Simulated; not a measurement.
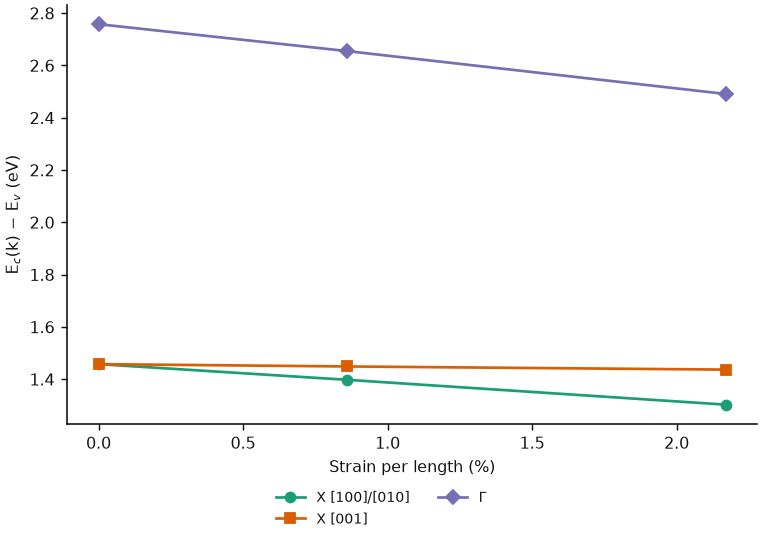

Lowest conduction level at each named k point, counted from the valence-band top at X [100]/[010].

System: zincblende YSb, space group F-43m, 2 atoms in the primitive cell, relaxed with r2SCAN; unstrained, cubic a = 6.937 Å. The cell is strained biaxially in the xy plane; the length along z is relaxed again with r2SCAN. Points keep the names of the unstrained cell; those that the strain makes unlike carry their directions on the cubic axes x, y, z. Computed with an electronic-structure code: PBE, built-in PAW set, no spin polarisation, no spin-orbit coupling, 6×6×6 k mesh, 420 eV cutoff.

Question: How does the strain split the X points of the conduction band?

Answer: Unstrained, the X points are equivalent. At +2.17 % the lowest conduction level is 1.30 eV at X [100]/[010] and 1.44 eV at X [001] above the valence top, a splitting of 0.13 eV, or 62 meV for each 1 % of strain on average.

The values:
| strain | X [100]/[010] (eV) | X [001] (eV) | Γ (eV) |
| --- | --- | --- | --- |
| 0 % | 1.46 | 1.46 | 2.76 |
| +0.86 % | 1.40 | 1.45 | 2.66 |
| +2.17 % | 1.30 | 1.44 | 2.49 |

The strain splits the twofold valence top at X [100]/[010], and levels count from its highest part. Spin-orbit coupling is left out, which matters for Sb. LDA, GGA and most meta-GGA functionals understate gaps. The usual form of YSb is rocksalt.

Run times: 3 timed runs behind this (PBE single point; inputs of 2 atoms) took 1.7 to 1.9 s of wall time each, on 2 to 4 threads of Intel Xeon Platinum 8488C (Sapphire Rapids), where recorded. Some hosts were shared, and the program was a development build.
